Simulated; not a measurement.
# TiSe: what the fields show

Input file:

```
crystal:
  lattice:
    - [0.0, 3.10300365, 3.10300365]
    - [3.10300365, 0.0, 3.10300365]
    - [3.10300365, 3.10300365, 0.0]
  atoms:
    - { symbol: Ti, position: [0.0, 0.0, 0.0] }
    - { symbol: Se, position: [0.25, 0.25, 0.25] }
hamiltonian:
  xc: r2scan
  pseudopotentials: { kind: paw }
kpoints:
  mp_grid: { grid: [8, 8, 8] }
scf:
  occupations: { method: fermi_dirac, width: 0.05 }
output:
  forces: true
  stress: true
  eigenvalues: true
  write_density: true
  write_potential: true
  elf: true
  volumetric_format: npy
relax:
  f_tol: 0.01
  max_steps: 40
  cell: { stress_tol: 0.05, p_target: 5.0 }
```

Command:

```sh
dft run input.yaml --threads 2 --pin off --max-ram 5632MiB --backend cpu --events-out ev --progress --plain --runs-dir out
```

Below, planes, directions and counts refer to the conventional cell (a = 5.62 Å, b = 5.62 Å, c = 5.62 Å, α = 90.00°, β = 90.00°, γ = 90.00°).

The fields are those of the run's last geometry, not of the input's.

Space group F-43m; a generated structure, not necessarily the stable one; built by placing these elements on a known structure type; computed pressure about 5 GPa in this cell.

These are results of Kohn-Sham DFT of a periodic cell, r2SCAN, built-in PAW, not measurements.

Core electrons are frozen (PAW), and the valence fields are smoothed inside the atomic spheres.

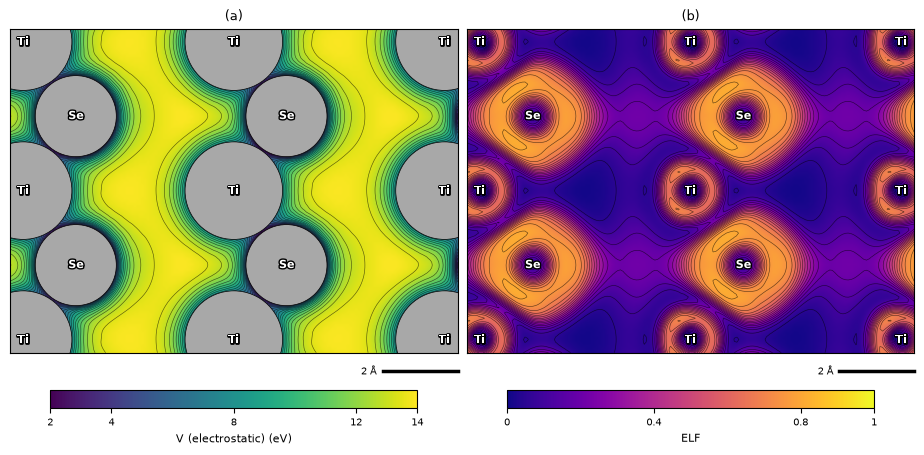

Figure 1. (a) electrostatic potential (local pseudopotential plus Hartree) felt by an electron; (b) ELF on the (110) plane of the conventional cell. Grey discs cover the atomic cores in the potential map.

**Interpret the plot.**

- The section cuts through Ti and Se sites.
- Ti–Se (2.43 Å): the ELF is about 0.50 at the midpoint.
- The features right at Ti lie inside the PAW spheres, where the map follows smoothed inner orbitals and isn't to be read closely.
- Outside the cores the potential energy rises away from the atoms and is highest about 2.4 Å from the nearest atoms; its zero is arbitrary.

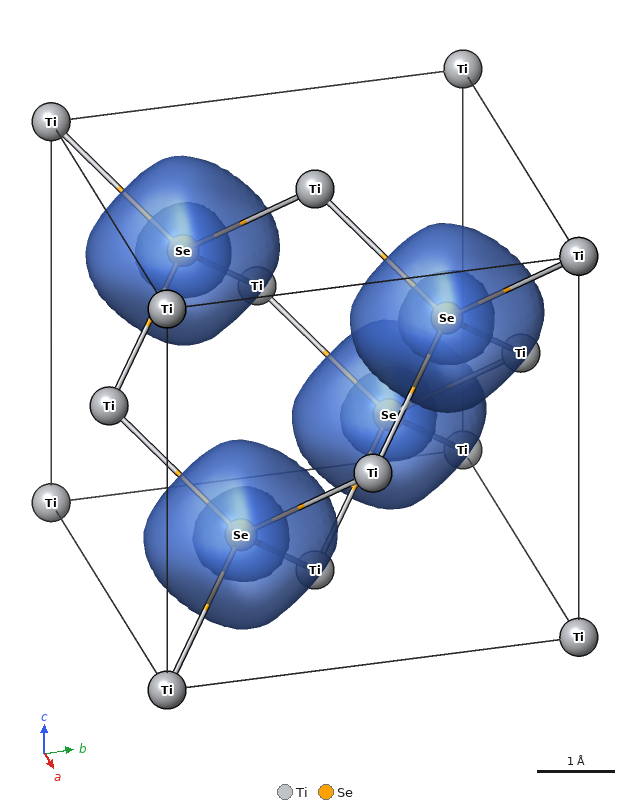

Figure 2. Isosurface of the ELF at 0.7 (blue), seen at an oblique angle. Only the valence region is drawn (cores and ρ < 0.01 e/Å³ removed). Sticks mark near contacts.

**Where are the electrons localised?**

At this value the surface marks out four regions wrapped around Se (the valence shell of each), counted in one cell of 8 atoms. Any copies at cell faces, edges or corners count once.

**Does the calculation make it a metal, or give it a gap?**

It has no gap at the Fermi level in this calculation; for some compounds with open d or f shells that is a failure of the functional, or of the magnetic order tried, and not a property.

Run time: the r2SCAN cell relaxation behind this (2 atoms in its input) took 38 s (wall time) on 2 threads of Arm Neoverse V1, with a peak memory of 0.58 GiB. The host was shared, so the time is rough. The program was a development build.
